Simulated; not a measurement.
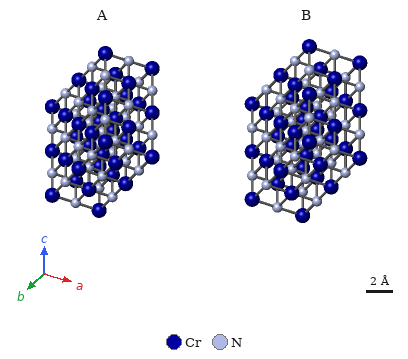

Two geometries of solid CrN (a generated structure, set up in Fm-3m), drawn at one scale. One is the start of a relaxation, the other its converged end. Style: ball-and-stick. Shown: the conventional cell (4 times the calculation's cell), repeated 1 × 2 × 2 with one cell outlined, from a free direction. Lengths and directions refer to the drawn axes.

Theory: DFT, PBE, PAW with the program's default frozen-core files, scalar-relativistic. (plane-wave cutoff 420 eV; k-point mesh 13 × 13 × 13; occupations fermi dirac; smearing width 0.08 eV; collinear spin; cell and atoms relaxed; force threshold 0.005 eV/Å; at most 80 steps)

### Which geometry has the lower energy?

Structure A is the relaxed one. Case: cell and atoms relaxed from a first guess. No atom moves by more than 0.005 Å relative to the cell. The volume changes by −19.9 %, with a = b = c 4.465 → 4.146 Å (−7.1 %). Some distances before and after: Cr–N 2.232 → 2.073 Å. The space group stays Fm-3m (No. 225). The energy falls by 0.522 eV per cell of the calculation in 5 accepted moves (7 points after the start). All forces vanish by symmetry, so only the cell relaxes. Pressure: −31.74 GPa at the start and 0.00 GPa at the end. At 2 points the geometry stayed and the basis and grid were re-selected for the new cell (energy shift of 6.5 meV per cell of the calculation at most each time).

Cost: the run behind this (2 atoms in its input) took 13 s of wall time on one thread (processor not recorded). The program was a development build.
